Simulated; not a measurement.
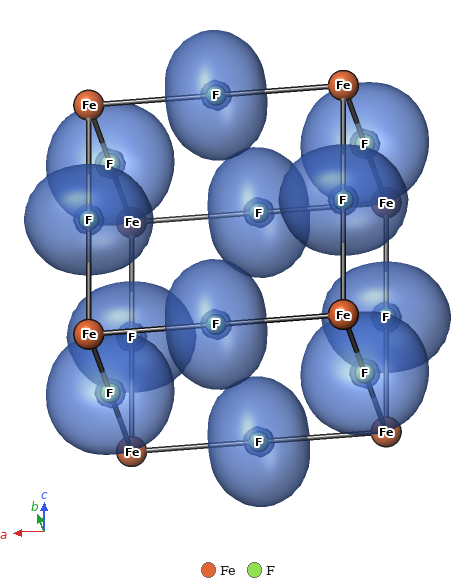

FeF$_{3}$. Isosurface of the electron localisation function at 0.6 (blue), seen at an oblique angle. Core shells are left out. Sticks mark near contacts.

Space group Pm-3m; built by placing these elements on a known structure type; computed pressure about 8 GPa in this cell; Hubbard U of 6.66 eV on Fe d only; site moments Fe: +4.2 μB in one cell of 4 atoms, with smaller moments on F (up to +0.12 μB) (parallel main moments, as the calculation's own cell holds one site of this kind); spin-polarised.

The calculation used an electronic-structure code, DFT, PAW plane waves, r2SCAN+U.

In a PAW calculation such maps are meaningful between the atoms, not at the nuclei.

```
Fe F
1.0
     3.80288    0.00000    0.00000
     0.00000    3.80288    0.00000
     0.00000    0.00000    3.80288
Fe F
1 3
Direct
  0.00000 0.00000 0.00000
  0.50000 0.00000 0.00000
  0.00000 0.50000 0.00000
  0.00000 0.00000 0.50000
```

Q: Describe the localisation domains.

A: The surface consists of three regions wrapped around F (the valence shell of each), counted in one cell of 4 atoms. Any copies at cell faces, edges or corners count once. Along the contacts the grid gives the following. Fe–F (1.90 Å): the ELF peaks at about 0.80 in the valence shell of F, 0.6 Å from its nucleus, and is about 0.10 at the midpoint (no localised pair shows between them).

Time and hardware: the run behind this (4 atoms in its input) took 45 s on one thread (processor not recorded). The program was a development build.
